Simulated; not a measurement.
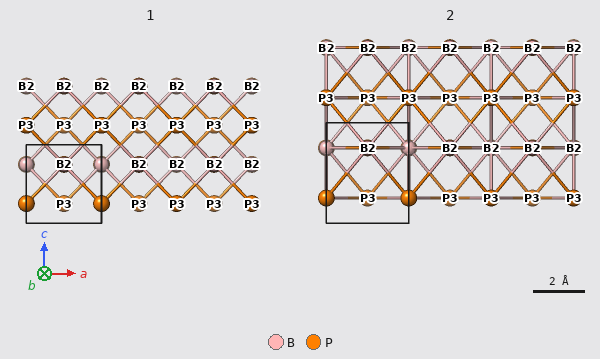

Two geometries of solid BP (a generated structure, set up in Cmcm) (coarse preliminary run), drawn at one scale. One is the start of a relaxation, the other its converged end. A ball-and-stick model of the conventional cell (2 times the calculation's cell), repeated 3 × 1 × 2 with one cell outlined, seen along the b axis. Lengths and directions refer to the drawn axes.

These are results of DFT PBE, scalar-relativistic, plane waves, PAW, not measurements. Settings: plane-wave cutoff 420 eV; k-point mesh 6 × 6 × 4; occupations gaussian; smearing width 0.1 eV; no spin polarisation; cell and atoms relaxed; force threshold 0.04 eV/Å; at most 70 steps.

Which geometry has the lower energy?

Structure 1 is the relaxed one. The largest moves relative to the cell, 0.88 Å, are those of B atoms. By element the largest moves are B 0.88 Å, P 0.07 Å. Cell: a 3.245 → 2.958 Å (−8.8 %), b 9.162 → 10.727 Å (+17.1 %), c 3.950 → 3.083 Å (−21.9 %). Volume −16.7 %. Some distances before and after: B–B 2.515 → 3.901 Å, B–P 2.623 → 3.675 Å, B–P 2.520 → 1.999 Å, B–P 2.605 → 2.147 Å. The space group stays Cmcm (No. 63). The energy falls by 3.882 eV per cell of the calculation in 14 accepted moves (16 points after the start). The largest force component goes from 0.36 to 0.018 eV/Å. The pressure goes from −24.05 to −0.04 GPa. The SCF was repeated twice at an unchanged geometry on a basis and grid sized afresh for the cell, which shifted the energy by 10.8 meV per cell of the calculation at most. Cost: 40 s on 1 thread of Intel(R) Xeon(R) Platinum 8259CL CPU @ 2.50GHz (Skylake/Cascade Lake), on a shared host, peak memory 0.41 GiB.

Limits of the set-up: the k-point mesh may be coarse for a cell with partly filled bands.
